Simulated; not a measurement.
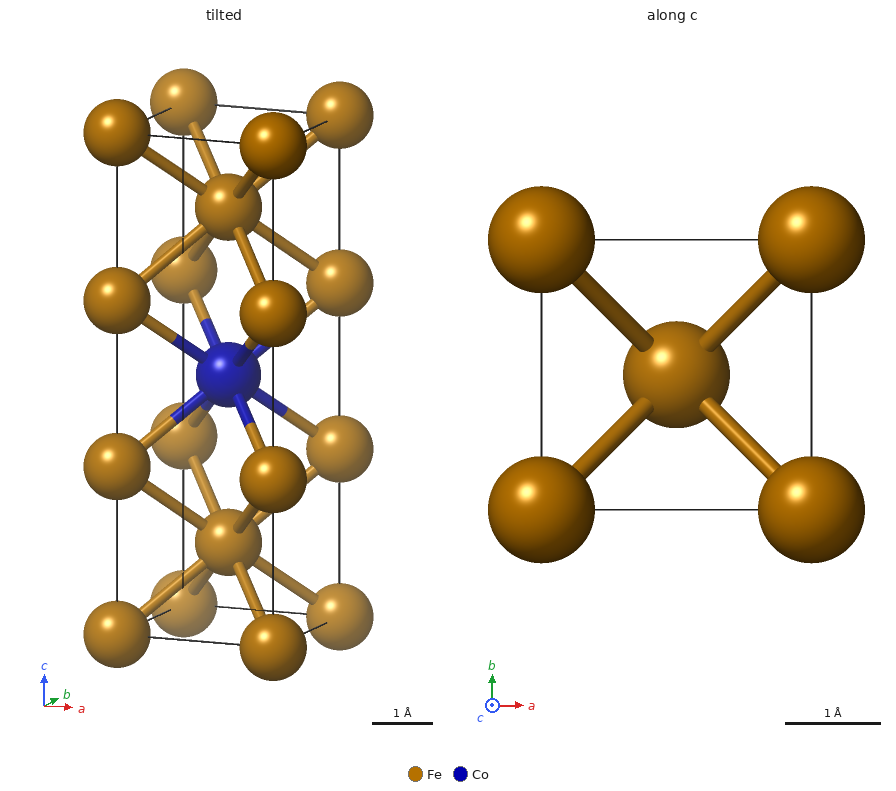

Ball-and-stick drawing of the structure, looking slightly off an axis and along the c axis. The edges of the conventional unit cell are marked. Cell: a = 2.84 Å, b = 2.84 Å, c = 8.56 Å, α = 90.00°, β = 90.00°, γ = 90.00°.

Its origin is a structure type filled with these elements by a generator (whether the compound takes this form wasn't checked). Earlier steps of the study may have refined or changed the cell and positions. The program was used for an electronic-structure calculation on it.

Summary of the structure:

Composition: Fe5Co. The lattice is primitive tetragonal and the space group P4/mmm (No. 123). In the cell are 5 Fe, 1 Co, which makes 1 formula unit. Coordination numbers (contacts within bonding distance): Fe 8 and Co 8. Some metal-metal contacts may not be counted.

Computational set-up: DFT PBE, scalar-relativistic, plane waves, PAW, an energy cutoff of 420 eV, a 14×14×6 k-point grid, Gaussian smearing of 0.1 eV, collinear spins.

Which atoms carry magnetic moments in this run, and how do they order?

The state reached is ferromagnetic. Sizes: Fe 2.3 to 2.6 μB and Co 1.8 μB; net moment 13.9 μB in the run's cell of 6 atoms.

Is the electronic structure metallic or gapped?

No gap: in this calculation bands cross the Fermi level.

Give the Bader charge of each element.

Fe 0.00 to +0.11 e; Co -0.20 e.

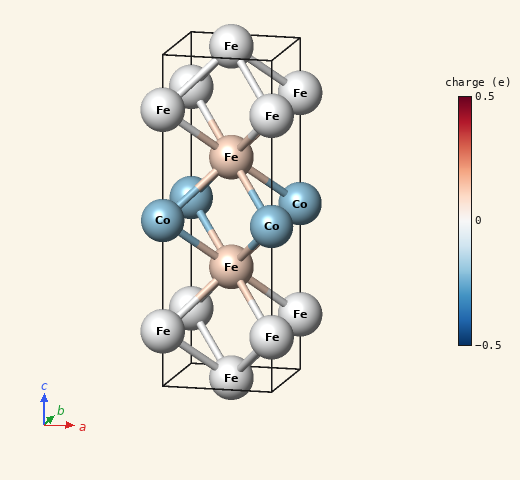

The atoms coloured by those charges. The run's cell of 6 atoms is drawn, so axes and origin can differ from the first picture.

Does the calculation find this structure at rest?

Yes. All forces vanish to within 0.01 eV/Å. The pressure is 0.0 GPa, close to zero.

The run behind this (6 atoms in its input, 2 SCF iterations) took 3.8 min of wall time on one thread of Intel Xeon Platinum 8259CL (Skylake/Cascade Lake), with a peak memory of 1.1 GiB. Launch command: `dft run input.yaml --threads 1 --pin off --max-ram 2560MiB --backend cpu --events-out ev --progress --plain --runs-dir out`. The host was shared with other jobs. The program was a development build.
